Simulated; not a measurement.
Consider W.

Input file:

```
crystal:
  lattice:
    - [4.6134945561, 0.0, 0.0]
    - [-2.306747278, 3.9954034858, 0.0]
    - [0.0, 0.0, 2.5655728194]
  atoms:
    - { symbol: W, position: [0.0, 0.0, 0.0] }
    - { symbol: W, position: [0.3333333333, 0.6666666667, 0.5] }
    - { symbol: W, position: [0.6666666667, 0.3333333333, 0.5] }
hamiltonian:
  xc: lda
  pseudopotentials:
    kind: paw
    paw:
      W: "pseudopotentials/W.paw"
basis:
  ecutwfc: 420
  fft_grid_basis: typed
kpoints:
  mp_grid: { grid: [9, 9, 14], shift: [0, 0, 0] }
magnetization:
  spin_polarized: false
scf:
  occupations: { method: fermi_dirac, width: 0.1 }
  lower_state_search: "off"
output:
  stress: true
  write_density: true
  write_potential: true
  elf: true
  volumetric_format: npy
```

Below, planes, directions and counts refer to the conventional cell (a = 4.61 Å, b = 4.61 Å, c = 2.57 Å, α = 90.00°, β = 90.00°, γ = 120.00°).

Space group P6/mmm; set up as W, omega (AlB2-type); a generated structure, not necessarily the stable one; a base cell at its own volume.

These are results of an electronic-structure code, DFT, LDA (PW92), plane waves (420 eV) with PAW, scalar-relativistic, not measurements.

Q: Predict the valence pseudo-density and electron localisation function between the atoms.

A: W–W (2.57 Å): ρ is about 0.56 e/Å³ halfway; the ELF is about 0.40 at the midpoint.

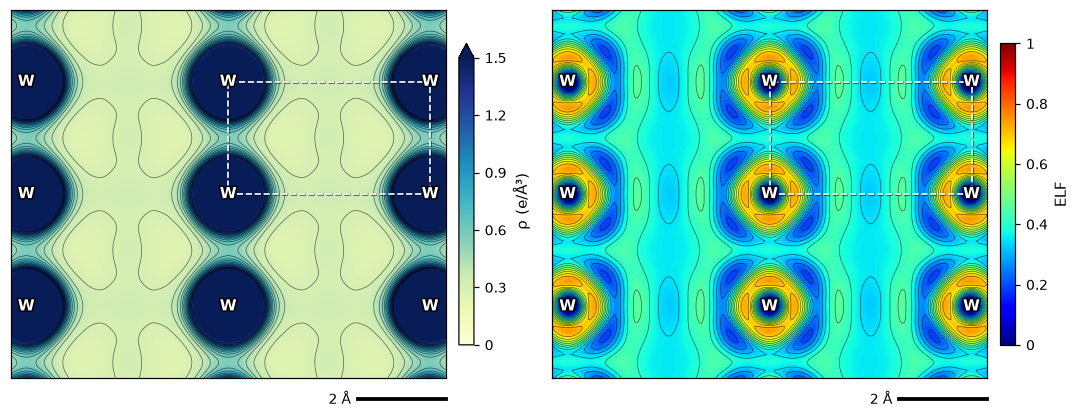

Computed valence pseudo-density and electron localisation function on the (100) plane of the conventional cell, in this order. 

The run behind this (3 atoms in its input) needed 3.7 s (wall time) on 2 threads (processor not recorded). The program was a development build.
